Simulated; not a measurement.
MoS

```
Mo S
1.0
     3.00485    0.00000    0.00000
     0.00000    3.00485    0.00000
     0.00000    0.00000    3.00485
Mo S
1 1
Direct
  0.00000 0.00000 0.00000
  0.50000 0.50000 0.50000
```

Space group Pm-3m; a structure generated by program, which may or may not match a known phase; computed without spin polarisation.

The calculation used DFT PBE, scalar-relativistic, plane waves, PAW.

Core electrons are frozen (PAW), and the valence fields are smoothed inside the atomic spheres.

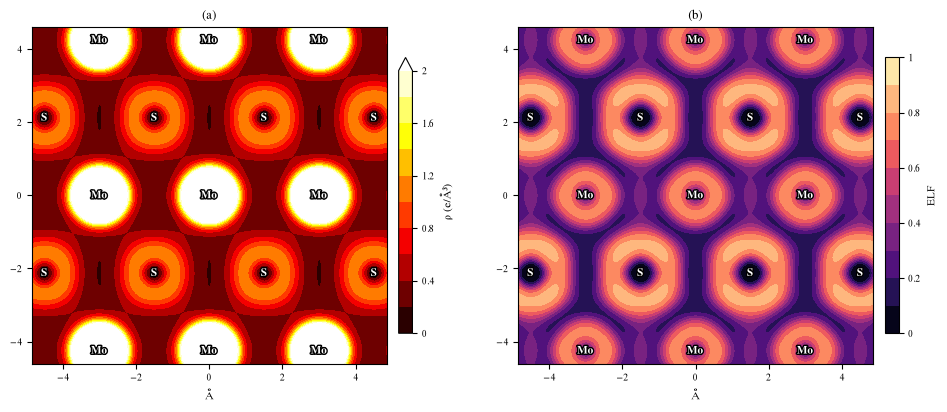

Figure 1. (a) valence charge density (pseudo); (b) electron localisation function on the (110) plane of the conventional cell.

Read the bonding off the picture.

- Atoms in the plane: Mo and S.
- Mo–S (2.60 Å): ρ is about 0.4 e/Å³ halfway; the ELF peaks at about 0.85 in the valence shell of S, 0.8 Å from its nucleus, and is about 0.30 at the midpoint.
- Between the atoms the lowest density in this plane is 0.19 e/Å³.
- The features right at Mo lie inside the PAW spheres, where the map follows smoothed inner orbitals and isn't to be read closely.

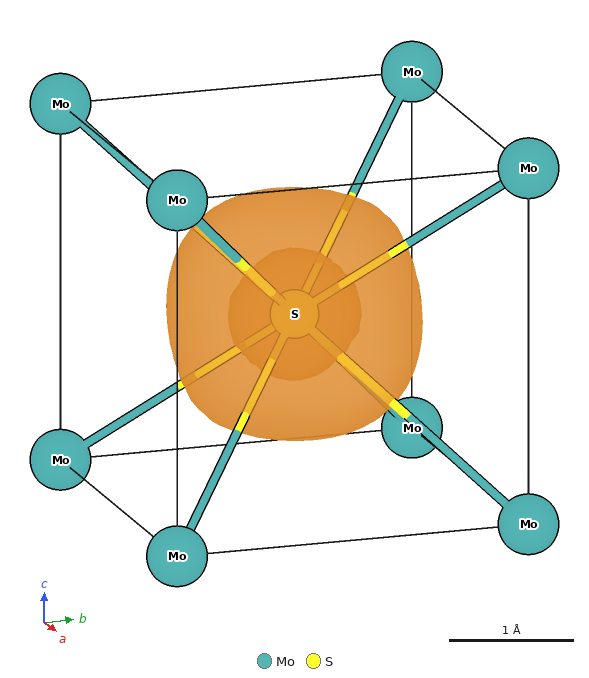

Figure 2. Isosurface of the ELF at 0.65 (orange), seen slightly off an axis. Only the valence region is drawn (cores and ρ < 0.01 e/Å³ removed). Sticks mark near contacts.

Describe the localisation domains.

The ELF exceeds this value in one region wrapped around S (its valence shell), counted in one cell of 2 atoms. Regions shared between cells count once.

Does the calculation make it a metal, or give it a gap?

It has no gap at the Fermi level in this calculation; for some compounds with open d or f shells that is a failure of the functional, or of the magnetic order tried, and not a property.

Cost: the PBE cell relaxation behind this (2 atoms in its input) took 39 s on one thread of Intel Xeon at 2.5 GHz (Skylake/Cascade Lake), with a peak memory of 0.41 GiB. Command: `dft run input.yaml --threads 1 --pin off --max-ram 2560MiB --backend cpu --events-out ev --progress --plain --runs-dir out`. The host was shared, so the time is rough. The program was a development build.
